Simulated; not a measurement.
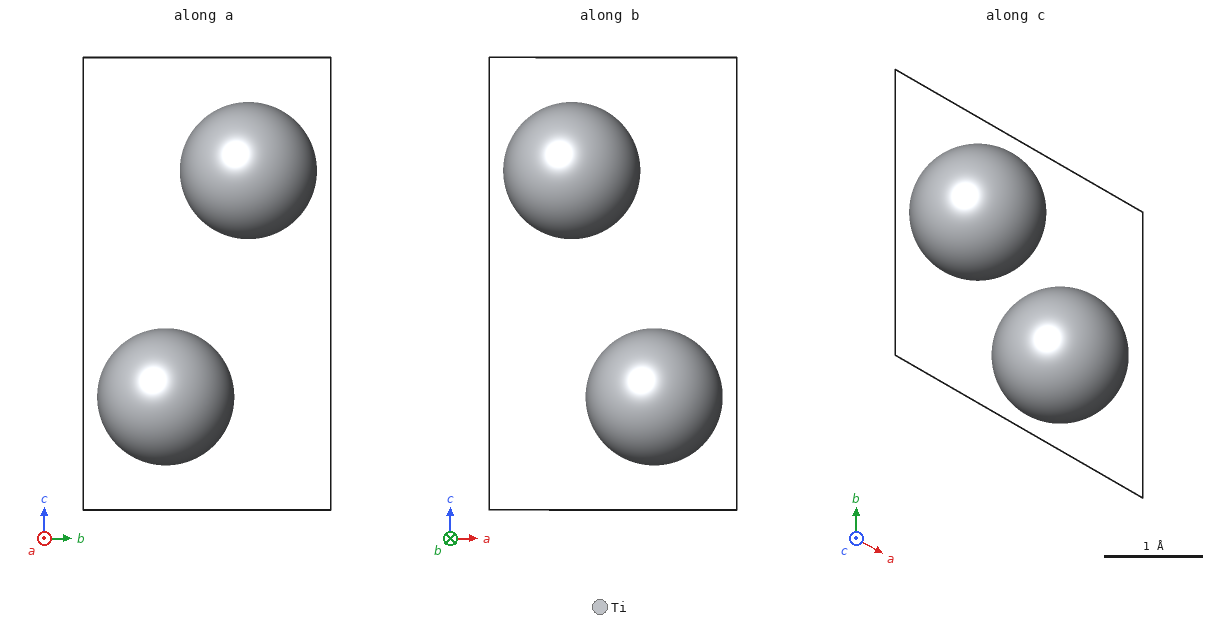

Crystal structure, spheres-only style, seen along the a axis, along the b axis and along the c axis. The unit cell is outlined; an atom on or near a face, edge or corner is repeated at each equivalent position.

Lattice parameters: a = 2.939 Å, b = 2.940 Å, c = 4.655 Å, α = 89.99°, β = 90.03°, γ = 119.99°. Put a along x and b in the xy plane.

Question: Give the structure in the form of a POSCAR file.

Answer:
```
Ti
1.0
     2.939    0.000    0.000
    -1.469    2.546    0.000
    -0.002    0.000    4.655
Ti
2
Direct
  0.3331 0.6669 0.7500
  0.6661 0.3331 0.2500
```

The structure was taken from a structure type filled with this element by a generator (whether the element takes this form wasn't checked). This is the structure after a relaxation with DFT, PBE, plane waves (420 eV) with PAW, scalar-relativistic.

Time and hardware: the PBE relaxation behind this (2 atoms in its input) took 9 min of wall time on one thread (processor not recorded). The program was a development build.
